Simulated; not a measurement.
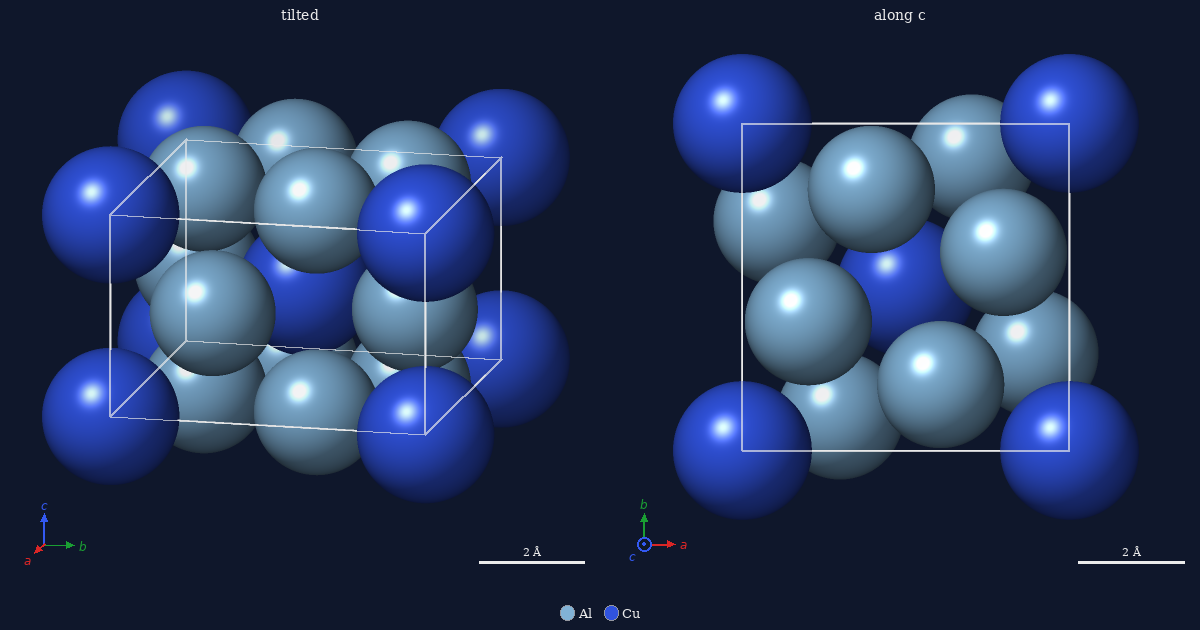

The crystal in a space-filling representation, seen slightly off an axis and along the c axis. The frame is the conventional unit cell; atoms at its boundary are shown with their periodic copies.

Al4Cu, space group I4/m (No. 87), a = 6.222 Å, b = 6.222 Å, c = 3.988 Å, α = 90.00°, β = 90.00°, γ = 90.00°. The model was built from a structure type filled with these elements by a generator (whether the compound takes this form wasn't checked). Earlier steps of the study may have refined or changed the cell and positions. The program was used for an electronic-structure calculation on it.

This one geometry was computed with an electronic-structure code (DFT, plane waves, PAW) at three levels of theory: r2SCAN, PBE and LDA.

Question: Which level gives the highest pressure at this volume, and what does that say about its equilibrium volume?

Answer: Highest: PBE (0.0 GPa), which points to the largest equilibrium volume. Lowest, with the smallest volume: LDA (-4.9 GPa). Levels within 0.5 GPa of each other can't be told apart.

Question: How does the band gap change with the level of theory?

Answer: All levels give a metal.

Question: Collect the results in a table.

Answer:
| level | cutoff (eV) | k-mesh of the run's cell | gap (eV) | pressure (GPa) |
| --- | --- | --- | --- | --- |
| r2SCAN | 500 | 12×12×12 | metal | -3.0 |
| PBE | 420 | 12×12×12 | metal | 0.0 |
| LDA | 420 | 12×12×12 | metal | -4.9 |

Gaps are taken on the k-mesh, the band path or extra points of each run.

Wall time of the runs with 5 atoms in the input: PBE single point, 1.9 min; LDA single point, 2.1 min; r2SCAN single point, 3.1 min. They ran on one thread of Intel Xeon at 2.7 GHz. Launch command: `dft run input.yaml --threads 1 --pin off --max-ram 2560MiB --backend cpu --events-out ev --progress --plain --runs-dir out`. Each time covers all that its run computed. The hosts were shared with other jobs. The program was a development build.
